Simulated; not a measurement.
Geometry relaxation of Ge (part 2 of 2)

The same run, continued: Ge (defect cell, 17 atoms in the cell); DFT PBE-D3(BJ), scalar-relativistic, plane waves, PAW, no spin polarisation; cutoff 420 eV, 2×2×2 k-mesh, Fermi–Dirac smearing of 0.05 eV. It belongs to a series of runs on one base structure; here: start relaxed.

Geometry of the input (Å; fractional positions):
```
0.0000  5.6600  5.6600
5.6600  0.0000  5.6600
5.6600  5.6600  0.0000
Ge 0.0000  0.0000  0.0000
Ge 0.1250  0.1250  0.1250
Ge 0.0000  -0.0000  0.5000
Ge 0.1250  0.1250  0.6250
Ge 0.0000  0.5000  -0.0000
Ge 0.1250  0.6250  0.1250
Ge 0.0000  0.5000  0.5000
Ge 0.1250  0.6250  0.6250
Ge 0.5000  0.0000  -0.0000
Ge 0.6250  0.1250  0.1250
Ge 0.5000  -0.0000  0.5000
Ge 0.6250  0.1250  0.6250
Ge 0.5000  0.5000  -0.0000
Ge 0.6250  0.6250  0.1250
Ge 0.5000  0.5000  0.5000
Ge 0.6250  0.6250  0.6250
Ge 0.7477  0.7434  0.7442
```

## Output, continued
```
  k-point 1: bands = ["-15.7558", "-15.7554", "-15.7498", "-15.7152", "-15.7152", "-15.5599", "-15.5291", "-15.5289", "-15.4759", "-15.4756", "-15.4552", "-15.4543", "-15.4490", "-15.4484", "-15.4429", "-15.4427", "-15.4284", "-15.4283", "-15.4273", "-15.4259", "-15.4257", "-15.4101", "-15.4089", "-15.4048", "-15.4048", "-15.3780", "-15.3776", "-15.3776", "-15.3666", "-15.3659", "-15.3572", "-15.3571", "-15.3567", "-15.3500", "-15.3364", "-15.3361", "-15.3213", "-15.3212", "-15.3151", "-15.3063", "-15.3061", "-15.2781", "-15.2712", "-15.2711", "-15.2610", "-15.2609", "-15.2609", "-15.2557", "-15.2529", "-15.2527", "-15.2382", "-15.2334", "-15.2333", "-15.2131", "-15.2131", "-15.2055", "-15.2053", "-15.2002", "-15.1925", "-15.1924", "-15.1921", "-15.1889", "-15.1690", "-15.1664", "-15.1662", "-15.1616", "-15.1452", "-15.1451", "-15.1329", "-15.1319", "-15.1317", "-15.1265", "-15.1223", "-15.1222", "-15.0873", "-15.0870", "-15.0823", "-15.0696", "-15.0695", "-15.0658", "-15.0658", "-15.0560", "-15.0520", "-15.0462", "-15.0460", "-3.6154", "-2.8656", "-1.6262", "-1.2626", "-1.2580", "-1.1373", "-1.0108", "-1.0077", "0.7487", "1.5161", "1.8185", "1.8202", "1.9109", "1.9116", "2.9091", "4.3079", "4.6350", "4.9031", "4.9050", "5.4177", "5.5177", "5.5185", "6.2581", "6.2591", "6.7704", "6.7721", "6.8549", "6.9853", "7.5070", "8.2323", "8.2334", "8.2850", "8.2855", "8.9377", "9.9138", "10.2966", "10.3270", "10.3282", "10.6108", "10.6116", "11.6692", "11.6698", "11.8585", "12.6438", "12.8675", "12.8680", "13.1891", "13.1910", "13.4419", "13.4432", "13.8158", "13.8494", "13.8503", "14.4515", "14.6941", "14.6972", "14.7013", "14.8247"]
  k-point 2: bands = ["-15.7558", "-15.7554", "-15.7498", "-15.7152", "-15.7152", "-15.5599", "-15.5291", "-15.5289", "-15.4759", "-15.4756", "-15.4552", "-15.4543", "-15.4490", "-15.4484", "-15.4429", "-15.4427", "-15.4284", "-15.4283", "-15.4273", "-15.4259", "-15.4257", "-15.4101", "-15.4089", "-15.4048", "-15.4048", "-15.3780", "-15.3776", "-15.3776", "-15.3666", "-15.3659", "-15.3572", "-15.3571", "-15.3567", "-15.3500", "-15.3364", "-15.3361", "-15.3213", "-15.3212", "-15.3151", "-15.3063", "-15.3061", "-15.2781", "-15.2712", "-15.2711", "-15.2610", "-15.2609", "-15.2609", "-15.2556", "-15.2528", "-15.2527", "-15.2382", "-15.2334", "-15.2333", "-15.2131", "-15.2131", "-15.2055", "-15.2054", "-15.2002", "-15.1925", "-15.1924", "-15.1921", "-15.1889", "-15.1690", "-15.1663", "-15.1662", "-15.1616", "-15.1453", "-15.1451", "-15.1329", "-15.1319", "-15.1317", "-15.1265", "-15.1223", "-15.1222", "-15.0872", "-15.0870", "-15.0824", "-15.0696", "-15.0695", "-15.0658", "-15.0658", "-15.0560", "-15.0520", "-15.0462", "-15.0460", "-3.6155", "-2.8655", "-1.6262", "-1.2625", "-1.2580", "-1.1373", "-1.0106", "-1.0077", "0.7487", "1.5160", "1.8185", "1.8202", "1.9110", "1.9116", "2.9092", "4.3080", "4.6349", "4.9032", "4.9051", "5.4176", "5.5176", "5.5185", "6.2580", "6.2591", "6.7705", "6.7721", "6.8550", "6.9852", "7.5071", "8.2323", "8.2334", "8.2850", "8.2855", "8.9378", "9.9138", "10.2963", "10.3269", "10.3281", "10.6109", "10.6118", "11.6689", "11.6696", "11.8584", "12.6442", "12.8676", "12.8681", "13.1893", "13.1911", "13.4421", "13.4432", "13.8158", "13.8495", "13.8503", "14.4513", "14.6941", "14.6971", "14.7014", "14.8247"]
  k-point 7: bands = ["-15.7554", "-15.7553", "-15.7502", "-15.7152", "-15.7152", "-15.5602", "-15.5290", "-15.5289", "-15.4759", "-15.4759", "-15.4547", "-15.4541", "-15.4487", "-15.4486", "-15.4430", "-15.4429", "-15.4289", "-15.4288", "-15.4266", "-15.4256", "-15.4256", "-15.4096", "-15.4086", "-15.4052", "-15.4052", "-15.3782", "-15.3775", "-15.3775", "-15.3665", "-15.3664", "-15.3577", "-15.3577", "-15.3562", "-15.3502", "-15.3359", "-15.3359", "-15.3213", "-15.3213", "-15.3152", "-15.3063", "-15.3063", "-15.2784", "-15.2710", "-15.2709", "-15.2610", "-15.2607", "-15.2607", "-15.2560", "-15.2528", "-15.2527", "-15.2384", "-15.2332", "-15.2332", "-15.2131", "-15.2131", "-15.2053", "-15.2053", "-15.2001", "-15.1925", "-15.1922", "-15.1922", "-15.1892", "-15.1692", "-15.1664", "-15.1664", "-15.1615", "-15.1452", "-15.1451", "-15.1326", "-15.1319", "-15.1319", "-15.1264", "-15.1223", "-15.1223", "-15.0873", "-15.0872", "-15.0821", "-15.0695", "-15.0695", "-15.0659", "-15.0659", "-15.0560", "-15.0523", "-15.0460", "-15.0459", "-3.6144", "-2.8681", "-1.6270", "-1.2585", "-1.2579", "-1.1358", "-1.0108", "-1.0101", "0.7486", "1.5167", "1.8195", "1.8196", "1.9103", "1.9105", "2.9069", "4.3058", "4.6383", "4.9041", "4.9042", "5.4181", "5.5192", "5.5194", "6.2590", "6.2592", "6.7696", "6.7698", "6.8525", "6.9875", "7.5084", "8.2342", "8.2344", "8.2837", "8.2840", "8.9343", "9.9143", "10.3029", "10.3285", "10.3287", "10.6079", "10.6079", "11.6727", "11.6729", "11.8601", "12.6382", "12.8673", "12.8673", "13.1866", "13.1879", "13.4406", "13.4415", "13.8151", "13.8505", "13.8513", "14.4531", "14.6972", "14.6981", "14.6986", "14.8268"]
--- Relaxed structure (4 steps of the walk, 4 accepted, 0 SCFs on fresh bases) ---
  F+E_penalty+E_count = -73015.16621041 eV   max|allowed force component| = 9.491e-3 eV/Å
  atoms:
    - { symbol: Ge, position: [-6.246056030270278e-5, -0.00011915147785643488, -0.00010911246450808904] }
    - { symbol: Ge, position: [0.12398115184768504, 0.12372085163829324, 0.12377062370795781] }
    - { symbol: Ge, position: [0.005761781024353991, 0.005413851839288281, 0.4940203106403732] }
    - { symbol: Ge, position: [0.12362515432395532, 0.12341571070281515, 0.6281913626422067] }
    - { symbol: Ge, position: [0.005759339530386431, 0.493974196254424, 0.005480285460251838] }
    - { symbol: Ge, position: [0.12361488305912316, 0.6281851288070416, 0.12344579505092268] }
    - { symbol: Ge, position: [0.005663378644967465, 0.49362757900342374, 0.4936502954371145] }
    - { symbol: Ge, position: [0.13230546112162195, 0.622074486438329, 0.6221334902995553] }
    - { symbol: Ge, position: [0.49421483632432145, 0.0054173199461514665, 0.005486574305271691] }
    - { symbol: Ge, position: [0.6282235594507168, 0.12345388350482006, 0.1234944596513396] }
    - { symbol: Ge, position: [0.4938118842032423, 0.005383192830322875, 0.49371209379675784] }
    - { symbol: Ge, position: [0.6223952101929879, 0.13192062154413986, 0.6221519591415021] }
    - { symbol: Ge, position: [0.493798733952287, 0.4936760239970208, 0.005438170566417488] }
    - { symbol: Ge, position: [0.6223895131040106, 0.6220869767940452, 0.13200068615673377] }
    - { symbol: Ge, position: [0.4999239328832903, 0.4995303247073867, 0.4996123707862831] }
    - { symbol: Ge, position: [0.6223892333395323, 0.6221293942860141, 0.6221805701897316] }
    - { symbol: Ge, position: [0.7498687075578202, 0.7494886091843397, 0.7495672646320888] }
```

## Trajectory as extended XYZ (Å, eV, eV/Å), 4 frames, from step=1 to step=4
```
17
Lattice="0.0000 5.6600 5.6600 5.6600 0.0000 5.6600 5.6600 5.6600 0.0000" Properties=species:S:1:pos:R:3:forces:R:3 step=1 energy=-73014.83291
Ge    0.0000    0.0000    0.0000    0.0232   0.0165   0.0178
Ge    1.4150    1.4150    1.4150   -0.1179  -0.1087  -0.1104
Ge    2.8300    2.8300    0.0000   -0.0013  -0.0254   0.7652
Ge    4.2450    4.2450    1.4150    0.1100   0.1201  -0.1694
Ge    2.8300    0.0000    2.8300   -0.0041   0.7751  -0.0236
Ge    4.2450    1.4150    4.2450    0.1121  -0.1697   0.1202
Ge    5.6600    2.8300    2.8300   -1.0630   0.0631   0.0621
Ge    7.0750    4.2450    4.2450   -0.4558   0.5986   0.6038
Ge    0.0000    2.8300    2.8300    0.7266  -0.0135  -0.0090
Ge    1.4150    4.2450    4.2450   -0.1681   0.1116   0.1097
Ge    2.8300    5.6600    2.8300    0.0722  -0.9945   0.0763
Ge    4.2450    7.0750    4.2450    0.5100  -0.3809   0.4905
Ge    2.8300    2.8300    5.6600    0.0695   0.0746  -1.0076
Ge    4.2450    4.2450    7.0750    0.5316   0.5069  -0.3951
Ge    5.6600    5.6600    5.6600   -0.0412  -0.0265  -0.0294
Ge    7.0750    7.0750    7.0750   -1.0353  -1.0766  -1.0685
Ge    8.4199    8.4441    8.4393    0.7314   0.5294   0.5674
17
Lattice="0.0000 5.6600 5.6600 5.6600 0.0000 5.6600 5.6600 5.6600 0.0000" Properties=species:S:1:pos:R:3:forces:R:3 step=2 energy=-73015.15366
Ge    0.0036    0.0023    0.0026   -0.0063  -0.0045  -0.0049
Ge    1.3965    1.3993    1.3988    0.0836   0.0783   0.0793
Ge    2.8279    2.8263    0.0604    0.0159   0.0248   0.0182
Ge    4.2610    4.2623    1.3869   -0.0828  -0.0890   0.1133
Ge    2.8277    0.0612    2.8264    0.0176   0.0170   0.0247
Ge    4.2614    1.3870    4.2625   -0.0842   0.1136  -0.0891
Ge    5.5856    2.8352    2.8350   -0.0161  -0.0169  -0.0153
Ge    7.0563    4.2744    4.2746   -0.0401  -0.0069  -0.0094
Ge    0.0569    2.8273    2.8276    0.0230   0.0180   0.0162
Ge    1.3865    4.2606    4.2603    0.1123  -0.0834  -0.0822
Ge    2.8356    5.5865    2.8363   -0.0176  -0.0135  -0.0241
Ge    4.2713    7.0571    4.2706   -0.0294  -0.0210  -0.0196
Ge    2.8354    2.8362    5.5863   -0.0159  -0.0239  -0.0137
Ge    4.2721    4.2712    7.0569   -0.0279  -0.0156  -0.0245
Ge    5.6504    5.6546    5.6537    0.0172   0.0124   0.0133
Ge    7.0445    7.0412    7.0418   -0.1375  -0.1295  -0.1313
Ge    8.4472    8.4614    8.4587    0.1883   0.1403   0.1491
17
Lattice="0.0000 5.6600 5.6600 5.6600 0.0000 5.6600 5.6600 5.6600 0.0000" Properties=species:S:1:pos:R:3:forces:R:3 step=3 energy=-73015.16306
Ge    0.0048    0.0031    0.0034   -0.0046  -0.0035  -0.0037
Ge    1.4040    1.4059    1.4055    0.0181   0.0148   0.0154
Ge    2.8298    2.8298    0.0615   -0.0038   0.0040   0.0132
Ge    4.2572    4.2579    1.3950   -0.0065  -0.0106   0.0295
Ge    2.8299    0.0621    2.8298   -0.0031   0.0123   0.0032
Ge    4.2576    1.3949    4.2581   -0.0069   0.0293  -0.0103
Ge    5.5862    2.8317    2.8318    0.0129  -0.0206  -0.0207
Ge    7.0518    4.2736    4.2736   -0.0176  -0.0191  -0.0204
Ge    0.0586    2.8298    2.8298    0.0174   0.0010  -0.0005
Ge    1.3952    4.2563    4.2562    0.0304  -0.0088  -0.0080
Ge    2.8319    5.5872    2.8317   -0.0245   0.0087  -0.0243
Ge    4.2691    7.0541    4.2693   -0.0237  -0.0102  -0.0189
Ge    2.8319    2.8317    5.5870   -0.0238  -0.0236   0.0095
Ge    4.2700    4.2702    7.0535   -0.0241  -0.0180  -0.0115
Ge    5.6465    5.6519    5.6508    0.0009   0.0005   0.0005
Ge    7.0377    7.0356    7.0359   -0.0295  -0.0206  -0.0223
Ge    8.4576    8.4685    8.4664    0.0886   0.0646   0.0691
17
Lattice="0.0000 5.6600 5.6600 5.6600 0.0000 5.6600 5.6600 5.6600 0.0000" Properties=species:S:1:pos:R:3:forces:R:3 step=4 energy=-73015.16621
Ge   -0.0013   -0.0010   -0.0010    0.0003  -0.0001   0.0000
Ge    1.4008    1.4023    1.4020    0.0015   0.0003   0.0005
Ge    2.8268    2.8288    0.0633   -0.0047  -0.0061  -0.0012
Ge    4.2541    4.2553    1.3983    0.0023   0.0012   0.0063
Ge    2.8269    0.0636    2.8285   -0.0050  -0.0013  -0.0062
Ge    4.2542    1.3984    4.2552    0.0022   0.0062   0.0013
Ge    5.5880    2.8261    2.8260   -0.0011   0.0079   0.0074
Ge    7.0422    4.2701    4.2698   -0.0040  -0.0026  -0.0027
Ge    0.0617    2.8283    2.8279   -0.0008  -0.0045  -0.0043
Ge    1.3977    4.2547    4.2545    0.0066   0.0018   0.0020
Ge    2.8249    5.5894    2.8254    0.0070   0.0002   0.0089
Ge    4.2681    7.0441    4.2694   -0.0031  -0.0038  -0.0025
Ge    2.8250    2.8257    5.5891    0.0067   0.0091  -0.0001
Ge    4.2681    4.2698    7.0437   -0.0031  -0.0025  -0.0038
Ge    5.6551    5.6574    5.6569    0.0011   0.0005   0.0007
Ge    7.0428    7.0443    7.0440   -0.0090  -0.0095  -0.0094
Ge    8.4847    8.4868    8.4864    0.0032   0.0032   0.0032
```

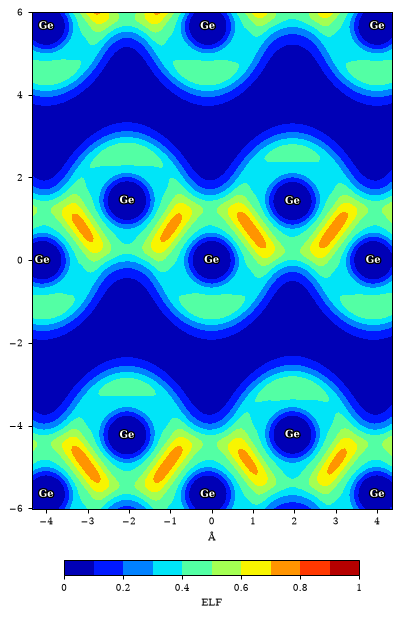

*Electron localisation function on the (11̄0) plane of the calculation cell.*

The plotted fields are those of the smooth pseudo-waves, so they aren't physical inside the PAW spheres.

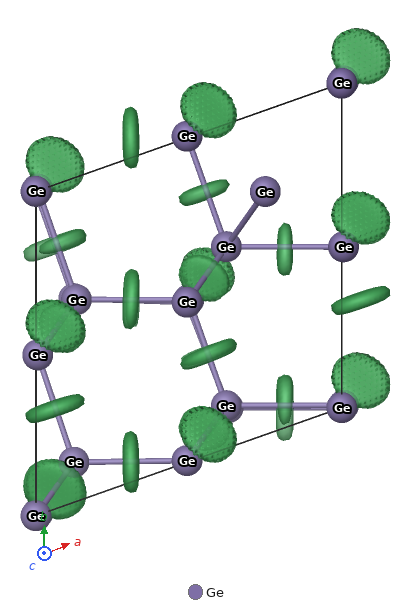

*Isosurface of the electron localisation function at 0.65 (green), seen along the c axis. Only the valence region is drawn (cores and ρ < 0.01 e/Å³ removed). Sticks mark near contacts. The outline is the calculation cell.*

Along the contacts the grid gives the following. Ge–Ge (2.50 Å): the ELF is about 0.50 at the midpoint, which marks nearly free electrons, as in a simple metal.

Cost: the PBE-D3(BJ) relaxation behind this (17 atoms in its input) took 28 s (wall time) on 2 threads of Intel Xeon Platinum 8488C (Sapphire Rapids), with a peak memory of 1.1 GiB. Command: `dft run input.yaml --threads 2 --pin off --max-ram 5120MiB --backend cpu --events-out ev --progress --plain --runs-dir out`. The host was shared, so the time is rough. The program was a development build.
